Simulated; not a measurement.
Ru (Fm-3m, No. 225): the end point of a relaxation with DFT, PBE, plane waves (420 eV) with PAW, scalar-relativistic; the starting structure was generated, so it need not be a known form of this composition.

```cif
data_structure
_symmetry_space_group_name_H-M 'P 1'
_symmetry_Int_Tables_number 1
_cell_length_a 3.8113
_cell_length_b 3.8113
_cell_length_c 3.8113
_cell_angle_alpha 90.000
_cell_angle_beta 90.000
_cell_angle_gamma 90.000
_cell_volume 55.36
loop_
_atom_site_label
_atom_site_type_symbol
_atom_site_fract_x
_atom_site_fract_y
_atom_site_fract_z
_atom_site_occupancy
Ru1 Ru 0.00000 0.00000 0.00000 1
Ru2 Ru 0.00000 0.50000 0.50000 1
Ru3 Ru 0.50000 0.00000 0.50000 1
Ru4 Ru 0.50000 0.50000 0.00000 1
```

Question: What will a map of the projected electrostatic potential along [110] show? Computed as the sum of neutral-atom potentials (tabulated electron scattering factors, B = 0.5 Å²) projected along the beam and smoothed by 0.25 Å; brighter is more positive. The display is stretched by a gamma of 0.6; percentages refer to the linear signal.

Answer: The columns repeat on a centred rectangular net of 2.70 × 3.81 Å (plane group c2mm). All columns are alike (Ru). The shortest distance between visible columns is 2.33 Å in projection. Along the beam the structure repeats every 2.70 Å (by the cell; the image doesn't show it).

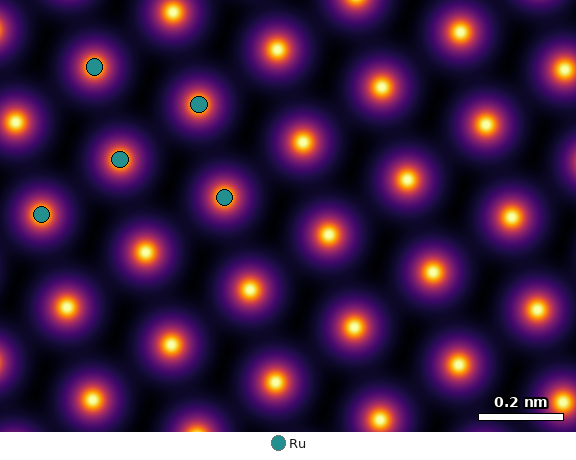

The simulated image, with the columns of the model marked in one corner.

Run time: a run of the PBE relaxation behind this took 7.6 s on 2 threads of Arm Neoverse V1, with a peak memory of 0.28 GiB. Command: `dft run input.yaml --threads 2 --pin off --max-ram 6144MiB --backend cpu --events-out ev --progress --plain --runs-dir out`. The host was shared, and the program was a development build.
